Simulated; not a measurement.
# A series of single points on As

System: As (P6₃/mmc, 2 atoms in the cell).
Method: DFT, PBEsol, plane waves (420 eV) with PAW, scalar-relativistic, no spin polarisation.

The 5 runs differ only in the geometry, by an even scaling of the cell at fixed fractional positions.

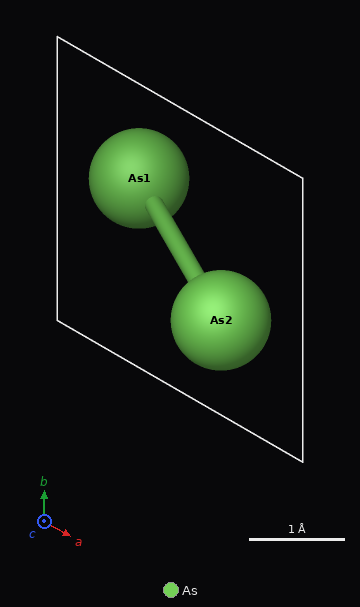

Figure 1. The structure of run 3 (ball-and-stick view of the cell of the calculation, along the c axis; atoms are numbered from 1 in the order of the input).

## Input of run 3
```yaml
crystal:
  lattice:
    - [2.9876082563, 0.0, 0.0]
    - [-1.4938041281, 2.5873446465, 0.0]
    - [0.0, 0.0, 4.565690176]
  atoms:
    - { symbol: As, position: [0.3333333333, 0.6666666667, 0.25] }
    - { symbol: As, position: [0.6666666667, 0.3333333333, 0.75] }
hamiltonian:
  xc: pbesol
  pseudopotentials:
    kind: paw
    paw:
      As: "pseudopotentials/As.paw"
basis:
  ecutwfc: 420
  fft_grid_basis: typed
kpoints:
  mp_grid: { grid: [13, 13, 8], shift: [0, 0, 0] }
magnetization:
  spin_polarized: false
scf:
  occupations: { method: fermi_dirac, width: 0.1 }
  lower_state_search: "off"
output:
  stress: true
  write_density: true
  write_potential: true
  elf: true
  volumetric_format: npy
```

Lattice vectors (Å) and fractional positions of run 3:
```
   2.987608    0.000000    0.000000
  -1.493804    2.587345    0.000000
   0.000000    0.000000    4.565690
As  0.333333  0.666667  0.250000
As  0.666667  0.333333  0.750000
```

Run 4 differs from it as follows:
```diff
-    - [2.9876082563, 0.0, 0.0]
-    - [-1.4938041281, 2.5873446465, 0.0]
-    - [0.0, 0.0, 4.565690176]
+    - [3.0285394831, 0.0, 0.0]
+    - [-1.5142697415, 2.6227921287, 0.0]
+    - [0.0, 0.0, 4.6282416499]
```

## Results, with one run withheld

```csv
run,volume per atom (Å³),"free energy per atom, from the lowest run given (meV)",pressure (GPa)
1,16.176,85.29,15.30
2,16.911,29.86,9.09
3,17.646,0.00,4.11
4,18.382,?,?
5,19.852,18.73,−5.80
```

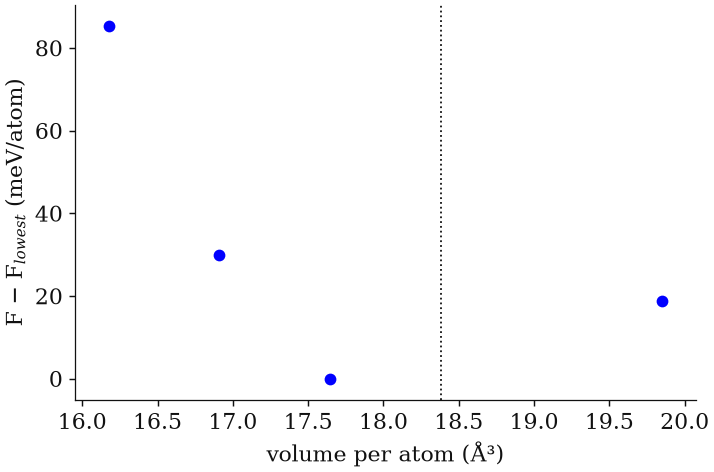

Figure 2. Free energy per atom of the runs given; the dotted line marks run 4.

Fit the runs given and predict run 4.

A quadratic polynomial in V^(−2/3) (the Birch–Murnaghan form), fitted to the 4 runs given, misses them by at most 0.13 meV per atom. With x = V^(−2/3) − 0.14801 Å⁻², it reads F = 2.242 + 5203.7 x + 5.7029e+05 x² (meV per atom). At run 4 it gives −9.62 meV per atom, and the run itself gives −9.33. The slope of the fit gives a pressure −dF/dV of 0.12 GPa there, and the run prints 0.10 GPa. The fit has its minimum at 18.406 Å³ per atom, where V d²F/dV² gives 90.8 GPa. Cell shape and fractional positions are held, so this is the stiffness under even scaling; the relaxed bulk modulus wasn't computed.

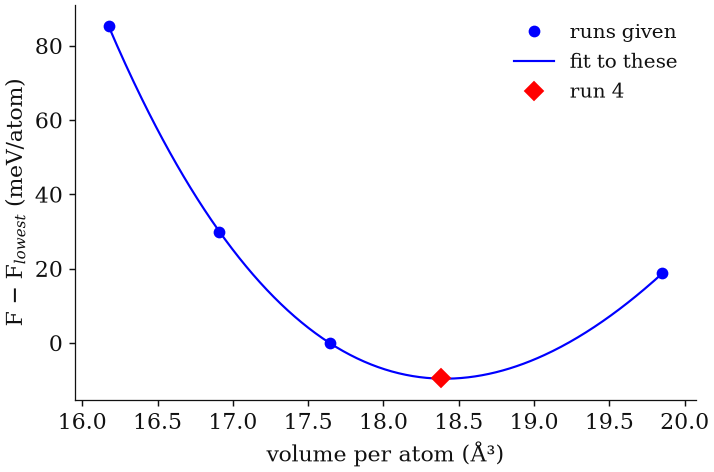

Figure 3. The fit and the withheld run.

## Output, shortened to warnings, some set-up lines, iterations and results (run 4)
```
Warning: [file] the record states the generating functional pbe (its physics header spells it `PBE`), which answers neither for hamiltonian.xc's functional nor for the pbesol family's — results may be inconsistent (PPs are generated against a specific XC)
Basis set: ecut = 420 eV, 711 PW (Γ)
Symmetry: 24 space group operations
k-points: 105 of 1352
Initial density: superposition of atomic densities (neutral atoms: chi_scale 0, normalization atom), corrected by the library's trained network
[...]
SCF iter   1: F=—  HF=-9625.168337 eV  |F-HF|=—  |Δ(HF+E_count)|=         —  Δρ=1.96e-3  dr2=5.03e-4  ethr=1.77e-3  ⟨swp⟩=5.1  Hψ=8916  notcnv=0
SCF iter   2: F=—  HF=-9625.168157 eV  |F-HF|=—  |Δ(HF+E_count)|=   1.80e-4  Δρ=1.20e-3  dr2=1.98e-4  ethr=1.68e-6  ⟨swp⟩=2.0  Hψ=4176  notcnv=0
SCF iter   3: F=—  HF=-9625.168325 eV  |F-HF|=—  |Δ(HF+E_count)|=   1.68e-4  Δρ=3.29e-4  dr2=1.49e-5  ethr=6.59e-7  ⟨swp⟩=2.3  Hψ=3557  notcnv=0
SCF iter   4: F=—  HF=-9625.168339 eV  |F-HF|=—  |Δ(HF+E_count)|=   1.45e-5  Δρ=3.55e-5  dr2=3.55e-7  ethr=4.96e-8  ⟨swp⟩=2.0  Hψ=3546  notcnv=0
SCF iter   5: F=-9625.168338 eV  HF=-9625.168338 eV  |F-HF|=4.08e-9  |Δ(HF+E_count)|=   1.03e-6  Δρ=4.09e-6  dr2=3.20e-9  ethr=1.18e-9  ⟨swp⟩=2.0  Hψ=3555  notcnv=0
SCF iter   6: F=-9625.168338 eV  HF=-9625.168338 eV  |F-HF|=4.00e-11  |Δ(HF+E_count)|=  9.53e-10  Δρ=5.27e-7  dr2=2.31e-11  ethr=1.07e-11  ⟨swp⟩=4.3  Hψ=10962  notcnv=0
SCF 1 converged in 6 iterations: F = -9625.168338 eV  dr2 = 2.31e-11
SCF converged after 6 iterations
Free energy (F): -9625.168338 eV
Harris-Foulkes:  -9625.168338 eV  (|F-HF|=4.00e-11)
Internal energy: -9625.131309 eV  (E = F + TS)
E sigma→0 (E₀):  -9625.149823 eV
Entropy (-TS):   -0.037030 eV (-18.515 meV/atom)
Fermi energy:    12.969038 eV
--- Per-component energies (eV) ---
  E_band       = -397.668103
  E_kinetic    = 205.164665
  E_local      = -2846.930214  (includes V_loc(G=0)·N_el)
  E_nonlocal   = -1337.485261
  E_hartree    = 1637.522935
  E_xc         = -158.116460
  E_vxc        = -159.274362  (∫ρ·V_xc dr)
  E_paw        = -3583.696037  (= ΣΔE_a)
  E_vpaw       = 465.811021  (= ΣTr[D̂ρ^β])
  E_aug_tail   = 0.000017  (compensation charges beyond the density's cutoff)
  E_ewald      = -3543.523812
  E_core_change = 1.932857  (= ΣΔE_core)
  E_smearing   = -0.037030  (= −TS)
  E_closure    = 0.000000  (closes the sum)
  Σ components = -9625.168338   (vs F -9625.168338, Δ=0.00e0)
--- Stress (GPa, compression-positive) ---
       -0.140188       0.000000       0.000000
        0.000000      -0.140188       0.000000
        0.000000       0.000000       0.573395
  P = ⅓ Tr σ = 0.0977 GPa (0.977 kbar)
```

The program warns: the PAW datasets were made with another functional.

Timing: 5 timed runs behind this (PBEsol equation of state; inputs of 2 atoms) needed 2 to 2.3 s of wall time each (median 2.1 s), on 2 threads of Intel Xeon Platinum 8375C (Ice Lake). The hosts were shared, and the program was a development build.
